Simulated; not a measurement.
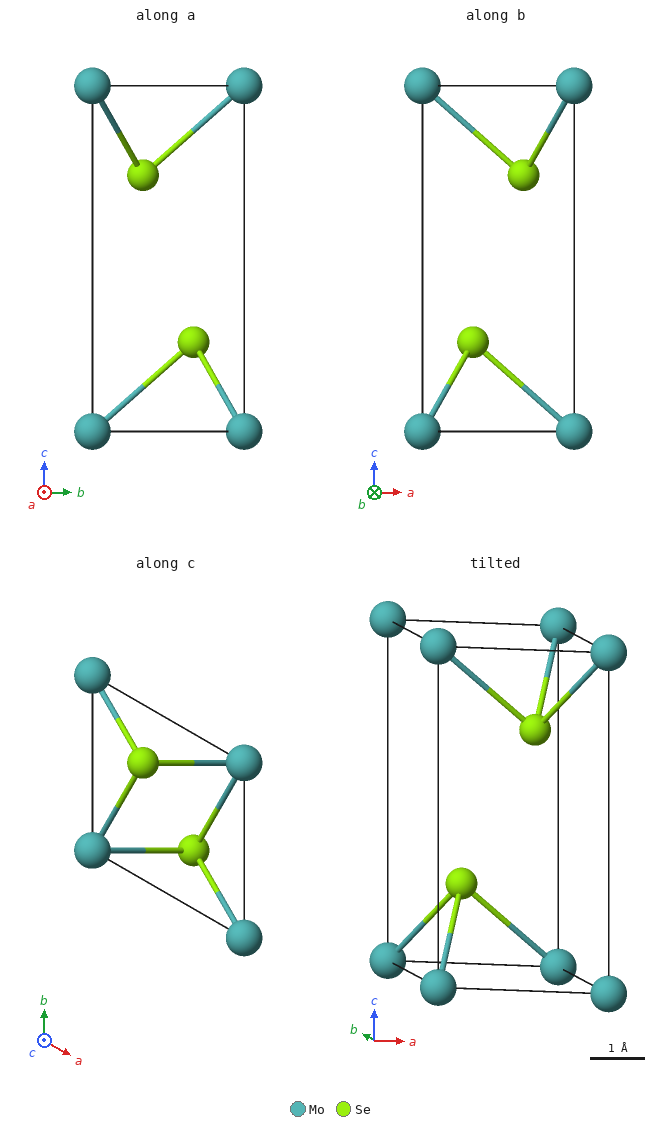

An orthographic ball-and-stick view of the structure, along the a axis, along the b axis, along the c axis and slightly off an axis. One conventional unit cell is framed, with atoms on its boundary repeated.

Lattice parameters: a = 3.303 Å, b = 3.303 Å, c = 6.520 Å, α = 90.00°, β = 90.00°, γ = 120.00°.

Express the structure as a table of Wyckoff sites, with free fractional coordinates to two decimals.

Space group P-3m1 (No. 164).
| atom | site | x | y | z |
| --- | --- | --- | --- | --- |
| Mo | 1a | 0.00 | 0.00 | 0.00 |
| Se | 2d | 0.3333 | 0.6667 | 0.26 |

The structure comes from a structure type filled with these elements by a generator (whether the compound takes this form wasn't checked). Earlier steps of the study may have refined or changed the cell and positions. It was run through an electronic-structure code as a DFT input.

Cost: the PBE single point behind this (3 atoms in its input) needed 1.2 s on 4 threads of Arm Neoverse N1, with a peak memory of 0.36 GiB. The host was shared with other jobs. The program was a development build.
